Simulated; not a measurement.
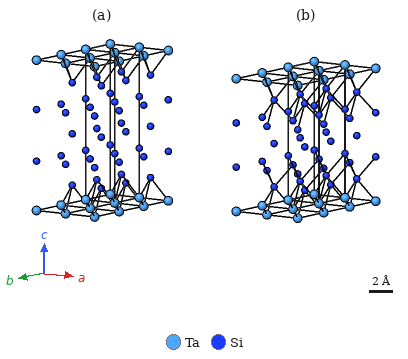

The structure of a crystal of TaSi5 (a generated structure, set up in P-6m2) (coarse preliminary run) before (left) and after (right) a relaxation, at one scale.

The picture is a ball-and-stick view of the cell of the calculation, repeated 2 × 3 × 1 with one cell outlined, seen from a free direction.

All numbers below come from DFT PBE, scalar-relativistic, plane waves, PAW.

The input:
```yaml
crystal:
  lattice:
    - [2.7807639748, 0.0, 0.0]
    - [-1.3903819874, 2.4082122441, 0.0]
    - [0.0, 0.0, 13.9099991222]
  atoms:
    - { symbol: Ta, position: [0.0, 0.0, 0.0] }
    - { symbol: Si, position: [0.6666666667, 0.3333333333, 0.8408732335] }
    - { symbol: Si, position: [0.0, 0.0, 0.671627947] }
    - { symbol: Si, position: [0.6666666667, 0.3333333333, 0.5] }
    - { symbol: Si, position: [0.0, 0.0, 0.328372053] }
    - { symbol: Si, position: [0.6666666667, 0.3333333333, 0.1591267665] }
basis:
  ecutwfc: 420
kpoints:
  mp_grid: { grid: [6, 6, 2] }
hamiltonian:
  xc: pbe
scf:
  occupations: { method: gaussian, width: 0.1 }
  lower_state_search: "off"
output:
  forces: true
  stress: true
  eigenvalues: true
relax:
  adjacent_minimum: "off"
  f_tol: 0.04
  max_steps: 70
  cell: { stress_tol: 0.4 }
```

Launched with:
```bash
dft run input.yaml --threads 1 --pin off --max-ram 2560MiB --backend cpu --events-out ev --progress --plain --runs-dir out
```

What changed between the two?

Answer. After 6 accepted moves (8 points after the start) the energy has fallen by 111 meV per atom. The largest force component goes from 0.27 to 0.0062 eV/Å. Pressure: 0.35 GPa at the start and −0.03 GPa at the end. The line search rejected the trial step at point 4 of the run, counted from 0. At 1 point the geometry stayed and the basis and grid were re-selected for the new cell (energy shift of 0.4 meV per atom at most each time). The largest moves relative to the cell, 0.17 Å, are those of Si2 and Si6. Si6 goes along +c. Ta stays in place. Cell: a = b 2.781 → 2.941 Å (+5.8 %), c 13.910 → 12.283 Å (−11.7 %). Volume −1.2 %. Some distances before and after: Si2–Si3 2.850 → 2.604 Å, Ta1–Ta1 2.781 → 2.941 Å, Ta1–Si2 2.734 → 2.720 Å. Among the angles between lasting bonds that change: Ta1–Si6–Ta1 61.1° → 65.5°. The space group stays P-6m2 (No. 187). The run took 29 s on 1 thread of Arm Neoverse V1, with other jobs on the host, peak memory 0.32 GiB.

Limits of the set-up: the k-point mesh may be coarse for a cell with partly filled bands.
